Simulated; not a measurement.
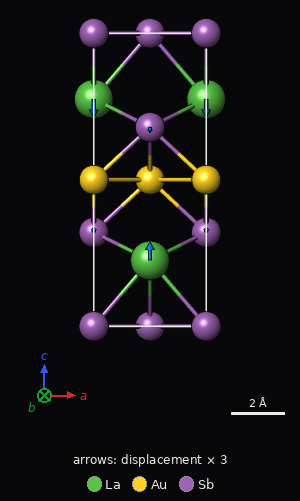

This is a relaxation of solid LaSb2Au (a generated structure, set up in P4/nmm) (coarse preliminary run). The starting structure is drawn; blue arrows show the displacements (the part carried along by the change of the cell is left out), magnified 3 times.

The picture is a ball-and-stick view of the cell of the calculation, seen along the b axis.

The calculation used DFT PBEsol, scalar-relativistic, plane waves, PAW.

Input file:
```yaml
crystal:
  lattice:
    - [4.30129231, 0.0, 0.0]
    - [0.0, 4.30129231, 0.0]
    - [0.0, 0.0, 11.20658998]
  atoms:
    - { symbol: La, position: [0.5, 0.0, 0.2246] }
    - { symbol: La, position: [0.0, 0.5, 0.7754] }
    - { symbol: Au, position: [0.0, 0.0, 0.5] }
    - { symbol: Au, position: [0.5, 0.5, 0.5] }
    - { symbol: Sb, position: [0.0, 0.0, 0.0] }
    - { symbol: Sb, position: [0.5, 0.5, 0.0] }
    - { symbol: Sb, position: [0.5, 0.0, 0.6793] }
    - { symbol: Sb, position: [0.0, 0.5, 0.3207] }
basis:
  ecutwfc: 420
kpoints:
  mp_grid: { grid: [6, 6, 2] }
hamiltonian:
  xc: pbesol
scf:
  occupations: { method: gaussian, width: 0.1 }
output:
  forces: true
  stress: true
  eigenvalues: true
relax:
  adjacent_minimum: "off"
  f_tol: 0.05
  max_steps: 80
  cell: { stress_tol: 0.5 }
```

Command:
```bash
dft run input.yaml --threads 8 --pin off --max-ram 14336MiB --backend cpu --events-out ev --progress --plain --runs-dir out
```

### Atoms of which element are displaced furthest, and by how much?

Lanthanum: up to 0.25 Å, against 0.08 Å for antimony.

### What did the optimiser do to the structure, and how much energy did it gain?

The largest moves relative to the cell, 0.25 Å, are those of La1 and La2. La2 goes along −c. Largest moves by element: La 0.25 Å, Sb 0.08 Å. Au stays in place. The volume changes by −2.3 %, with a = b 4.301 → 4.407 Å (+2.5 %), c 11.207 → 10.429 Å (−6.9 %). Among the contacts that change: La1–Au3 3.762 → 3.427 Å, Au3–Sb7 2.943 → 2.842 Å, La1–Sb5 3.311 → 3.401 Å, Sb5–Sb6 3.041 → 3.116 Å. The space group stays P4/nmm (No. 129). After 3 accepted moves (4 points after the start) the energy has fallen by 0.525 eV per cell of the calculation. Largest force component: 1 eV/Å at the start, 0.0079 eV/Å at the end. The pressure goes from −1.46 to −0.02 GPa. The SCF was repeated once at an unchanged geometry on a basis and grid sized afresh for the cell, which shifted the energy by 0.8 meV per cell of the calculation at most. The run took 13 s on 8 threads of Arm Neoverse V2, with other jobs on the host, peak memory 1.1 GiB.
